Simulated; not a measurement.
System: CsCl-type BaS, space group Pm-3m (No. 221), 2 atoms in the cell, relaxed with r2SCAN.

```xyz
2
Lattice="3.8338 0.0000 0.0000 0.0000 3.8338 0.0000 0.0000 0.0000 3.8338" Properties=species:S:1:pos:R:3 pbc="T T T"
Ba    0.0000    0.0000    0.0000
S     1.9169    1.9169    1.9169
```

Level of theory: PBE, built-in PAW set, no spin polarisation, no spin-orbit coupling, 6×6×6 k mesh, 420 eV cutoff, Fermi-Dirac smearing of 0.02 eV.

What will the band structure and density of states look like? The path is Γ–X–M–Γ–R–X|R–M.

The bands leave a gap. The gap along this path is 1.56 eV and indirect, from the valence-band top at M to the conduction-band bottom at Γ; the smallest direct gap is 1.64 eV, at Γ. At Γ the top valence band lies only 0.07 eV lower. The top valence level at M is a single band, not degenerate (spin aside). The direct gaps are 3.25 eV at X, 2.33 eV at M and 1.64 eV at Γ.

Spin-orbit coupling is left out, which matters for Ba. LDA, GGA and most meta-GGA functionals understate gaps. The usual form of BaS is rocksalt.

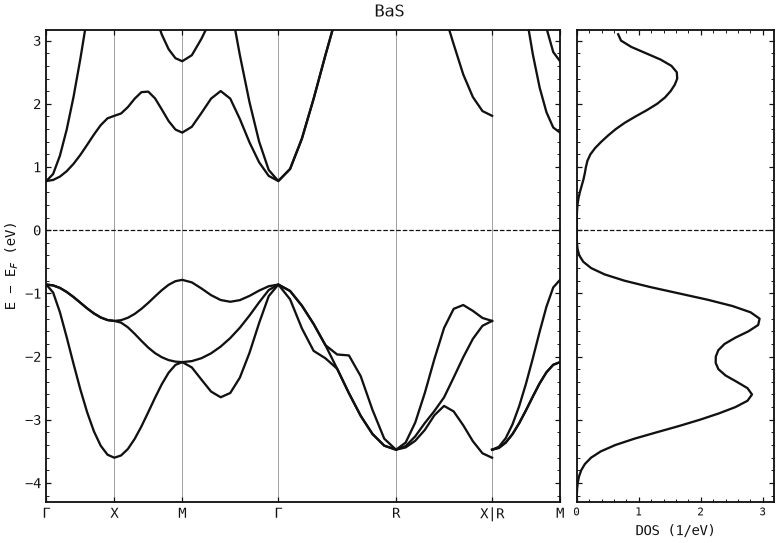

Band structure and density of states. Energies are counted from the Fermi level. The DOS curve is built from the levels of the k mesh with Gaussians 0.55 eV wide, which also blur the band edges; ripples of that width can come from the mesh.

The PBE band structure behind this (2 atoms in its input) took 2.2 s of wall time on 2 threads of Arm Neoverse N1, with a peak memory of 0.31 GiB. Command: `dft run input.yaml --threads 2 --pin off --max-ram 2211MiB --backend cpu --events-out ev --progress --plain --runs-dir out`. The host was shared, so the time is rough. The program was a development build.
